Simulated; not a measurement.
# Field-gradient calculation, with input and output: SrTiO3 (part 2 of 2)

Continued. System: SrTiO3 (I4/mcm, 10 atoms in the cell). Method: DFT, PBE, plane-wave PAW, default files, with spin-orbit coupling; cutoff 420 eV, 8×8×8 k-mesh, Fermi–Dirac smearing of 0.02 eV. It belongs to a series of runs on one base structure; here: spin-orbit coupling at the relaxed positions.

Geometry of the input (Å; fractional positions):
```
-2.7555  2.7555  3.8980
2.7555  -2.7555  3.8980
2.7555  2.7555  -3.8980
Sr 0.7500  0.2500  0.5000
Sr 0.2500  0.7500  0.5000
Ti 0.0000  0.0000  0.0000
Ti 0.5000  0.5000  0.0000
O  0.2500  0.2500  0.0000
O  0.7500  0.7500  0.0000
O  0.7283  0.2283  0.9566
O  0.2283  0.2717  0.5000
O  0.2717  0.7717  0.0434
O  0.7717  0.7283  0.5000
```

## Output, continued
```
  k-point 0: bands = ["-46.3441", "-46.3441", "-46.3401", "-46.3401", "-23.1066", "-23.1066", "-23.0469", "-23.0469", "-22.5394", "-22.5394", "-22.4748", "-22.4748", "-22.4623", "-22.4623", "-22.4562", "-22.4562", "-22.3941", "-22.3941", "-22.3889", "-22.3889", "-7.3693", "-7.3693", "-6.5084", "-6.5084", "-6.4072", "-6.4072", "-6.0901", "-6.0901", "-6.0391", "-6.0391", "-6.0369", "-6.0369", "-5.5038", "-5.5038", "-5.2795", "-5.2795", "-4.4940", "-4.4940", "-4.4020", "-4.4020", "-4.1796", "-4.1796", "-4.1639", "-4.1639", "5.4460", "5.4460", "5.8819", "5.8819", "5.9054", "5.9054", "6.2817", "6.2817", "6.3863", "6.3863", "6.3991", "6.3991", "7.1986", "7.1986", "7.2833", "7.2833", "7.2888", "7.2888", "8.8516", "8.8516", "8.8708", "8.8708", "8.8832", "8.8832", "9.6541", "9.6541", "9.7172", "9.7172", "9.7191", "9.7191", "9.8621", "9.8621", "9.9763", "9.9763", "9.9880", "9.9880", "11.9595", "11.9595", "11.9636", "11.9636", "11.9903", "11.9903", "14.1597", "14.1597", "14.4313", "14.4313", "14.5172", "14.5172", "14.5363", "14.5363", "14.7424", "14.7424", "15.5358", "15.5358", "15.7913", "15.7913"]
  k-point 1: bands = ["-46.3439", "-46.3439", "-46.3403", "-46.3403", "-23.1038", "-23.1038", "-23.0510", "-23.0510", "-22.5442", "-22.5442", "-22.4776", "-22.4776", "-22.4619", "-22.4619", "-22.4501", "-22.4501", "-22.3931", "-22.3931", "-22.3868", "-22.3868", "-7.3797", "-7.3797", "-6.5157", "-6.5157", "-6.4029", "-6.4029", "-6.1786", "-6.1786", "-6.1640", "-6.1640", "-6.1222", "-6.1222", "-5.3656", "-5.3656", "-5.2394", "-5.2394", "-4.4124", "-4.4124", "-4.3059", "-4.3059", "-4.1696", "-4.1696", "-4.1049", "-4.1049", "5.5191", "5.5191", "5.8847", "5.8847", "6.1349", "6.1349", "6.2022", "6.2022", "6.4121", "6.4121", "6.4724", "6.4724", "7.0398", "7.0398", "7.2273", "7.2273", "7.2745", "7.2745", "8.6543", "8.6543", "8.6861", "8.6861", "8.7197", "8.7197", "9.2212", "9.2212", "9.5771", "9.5771", "9.6184", "9.6184", "9.7467", "9.7467", "9.8048", "9.8048", "9.9857", "9.9857", "11.9859", "11.9859", "12.2952", "12.2952", "12.3198", "12.3198", "14.2063", "14.2063", "14.3986", "14.3986", "14.4977", "14.4977", "14.5238", "14.5238", "14.9208", "14.9208", "15.7933", "15.7933", "16.0489", "16.0489"]
  k-point 2: bands = ["-46.3435", "-46.3435", "-46.3408", "-46.3408", "-23.0975", "-23.0975", "-23.0615", "-23.0615", "-22.5555", "-22.5555", "-22.4844", "-22.4844", "-22.4629", "-22.4629", "-22.4332", "-22.4332", "-22.3915", "-22.3915", "-22.3806", "-22.3806", "-7.4529", "-7.4529", "-6.5298", "-6.5298", "-6.4124", "-6.4124", "-6.3695", "-6.3695", "-6.3298", "-6.3298", "-6.2344", "-6.2344", "-5.1665", "-5.1665", "-5.1386", "-5.1386", "-4.2270", "-4.2270", "-4.1525", "-4.1525", "-4.0911", "-4.0911", "-3.9575", "-3.9575", "5.5465", "5.5465", "5.8748", "5.8748", "5.8837", "5.8837", "6.4910", "6.4910", "6.6461", "6.6461", "6.7260", "6.7260", "6.8969", "6.8969", "7.2112", "7.2112", "7.2533", "7.2533", "8.2352", "8.2352", "8.2740", "8.2740", "8.3547", "8.3547", "8.4261", "8.4261", "9.3448", "9.3448", "9.3686", "9.3686", "9.4318", "9.4318", "9.4718", "9.4718", "9.9720", "9.9720", "12.0317", "12.0317", "12.9747", "12.9747", "13.0030", "13.0030", "14.0326", "14.0326", "14.1506", "14.1506", "14.4274", "14.4274", "14.5027", "14.5027", "15.6836", "15.6836", "16.4576", "16.4576", "16.6992", "16.6992"]
  k-point 58: bands = ["-46.3428", "-46.3428", "-46.3414", "-46.3414", "-23.0885", "-23.0885", "-23.0781", "-23.0781", "-22.5703", "-22.5703", "-22.4948", "-22.4948", "-22.4603", "-22.4603", "-22.4122", "-22.4122", "-22.3857", "-22.3857", "-22.3746", "-22.3746", "-7.6271", "-7.6271", "-6.7543", "-6.7543", "-6.6189", "-6.6189", "-6.4584", "-6.4584", "-6.3474", "-6.3474", "-6.0740", "-6.0740", "-5.1091", "-5.1091", "-4.8974", "-4.8974", "-4.1489", "-4.1489", "-3.9763", "-3.9763", "-3.8570", "-3.8570", "-3.7189", "-3.7189", "5.4348", "5.4348", "5.5768", "5.5768", "5.7055", "5.7055", "5.8924", "5.8924", "7.1987", "7.1987", "7.2036", "7.2036", "7.2083", "7.2083", "7.2184", "7.2184", "7.5941", "7.5941", "7.6761", "7.6761", "7.7169", "7.7169", "8.1082", "8.1082", "8.3272", "8.3272", "8.4888", "8.4888", "8.5119", "8.5119", "9.3388", "9.3388", "9.3736", "9.3736", "9.9074", "9.9074", "12.1305", "12.1305", "13.7419", "13.7419", "13.7635", "13.7635", "13.9361", "13.9361", "13.9595", "13.9595", "14.0617", "14.0617", "14.6339", "14.6339", "15.3856", "15.3856", "16.6307", "16.6307", "17.3651", "17.3651"]
--- Löwdin populations: 10 sites ---
  site symbol       q [e]
     0     Sr      8.2677
     1     Sr      8.2677
     2     Ti     10.8034
     3     Ti     10.8034
     4      O      6.8670
     5      O      6.8670
     6      O      6.8737
     7      O      6.8737
     8      O      6.8737
     9      O      6.8737
  spilling = 0.007863 (of n_electrons = 80.000000)
```

## File populations.tsv
```
# site	symbol	l	j	q
# orbitals = lowdin
# n_electrons = 80.000000
# spilling = 0.007863
0	Sr	0_4S	0.5	1.954829
0	Sr	0_5S	0.5	0.338345
0	Sr	1_4P	0.5	1.992040
0	Sr	1_4P	1.5	3.982493
1	Sr	0_4S	0.5	1.954829
1	Sr	0_5S	0.5	0.338345
1	Sr	1_4P	0.5	1.992040
1	Sr	1_4P	1.5	3.982493
2	Ti	0_3S	0.5	1.909222
2	Ti	0_4S	0.5	0.492825
2	Ti	1_3P	0.5	1.995836
2	Ti	1_3P	1.5	3.991382
2	Ti	2_3D	1.5	0.970056
2	Ti	2_3D	2.5	1.444056
3	Ti	0_3S	0.5	1.909222
3	Ti	0_4S	0.5	0.492825
3	Ti	1_3P	0.5	1.995836
3	Ti	1_3P	1.5	3.991382
3	Ti	2_3D	1.5	0.970056
3	Ti	2_3D	2.5	1.444056
4	O	0_2S	0.5	1.785187
4	O	1_2P	0.5	1.695919
4	O	1_2P	1.5	3.385845
5	O	0_2S	0.5	1.785187
5	O	1_2P	0.5	1.695919
5	O	1_2P	1.5	3.385845
6	O	0_2S	0.5	1.786904
6	O	1_2P	0.5	1.697601
6	O	1_2P	1.5	3.389220
7	O	0_2S	0.5	1.786904
7	O	1_2P	0.5	1.697601
7	O	1_2P	1.5	3.389220
8	O	0_2S	0.5	1.786904
8	O	1_2P	0.5	1.697601
8	O	1_2P	1.5	3.389220
9	O	0_2S	0.5	1.786904
9	O	1_2P	0.5	1.697601
9	O	1_2P	1.5	3.389220
```

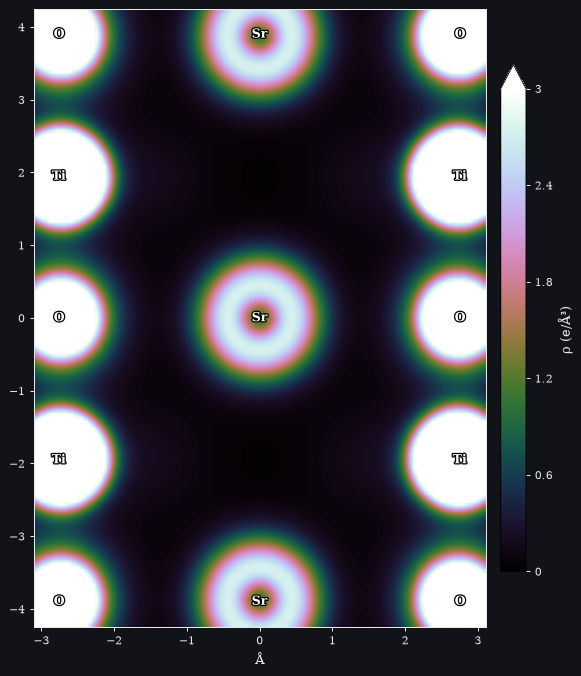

Valence pseudo-density on the (010) plane of the conventional cell. Atoms in the plane: Sr, Ti and O. Ti–O (1.95 Å): ρ is about 0.72 e/Å³ halfway. Sr–O (2.76 Å): ρ is about 0.15 e/Å³ halfway. Away from the nuclei the density in this plane falls to 0.04 e/Å³ at its lowest. The plotted fields are those of the smooth pseudo-waves, so they aren't physical inside the PAW spheres.

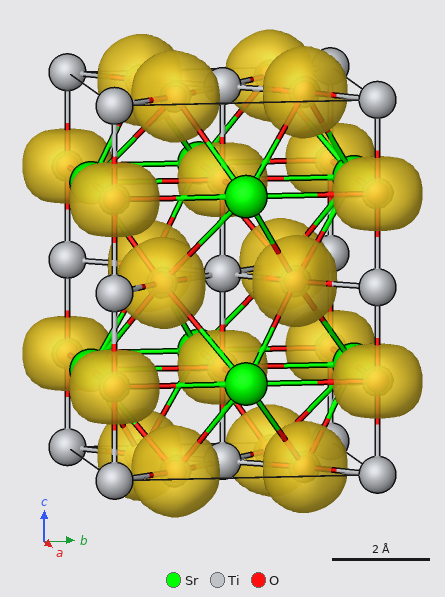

Isosurface of the ELF at 0.65 (yellow), seen slightly off an axis. Core shells and regions of very low density are left out. Sticks mark near contacts. The outline is the cell set on symmetry axes. Profiles from the grid: Ti–O (1.95 Å): the ELF is about 0.20 at the midpoint. Sr–O (2.64 Å): the ELF is about 0.05 at the midpoint, which marks ionic bonding with no shared pair.

## Results in brief

- outcome: converged
- space group (tolerance 0.01 Å): I4/mcm (140)
- electrons treated: 80
- free energy: −15510.3010 eV
- Fermi energy: 10.983 eV
- gap on the k-point mesh: 1.97 eV
- net moment of the cell: 0.00 μB
- integrated absolute moment: 0.00 μB
- pressure: 5.16 GPa
- field gradient V_zz (10²¹ V/m²): Sr −1.43, Sr −1.43, Ti −0.31, Ti −0.31, O 1.21, O 1.21, O 1.45, O 1.45 (the first 8 of 10 sites)
- largest force (length of the vector): 0.011 eV/Å
- hardware: 4 threads of AMD EPYC (Zen 5), 64 GiB of memory available, shared host
- wall time: 20 s (CPU time 77 s)
- peak memory: 1.7 GiB

## Notes

The cell is under a pressure of 5.2 GPa at this level, so it is not at its volume of zero pressure.
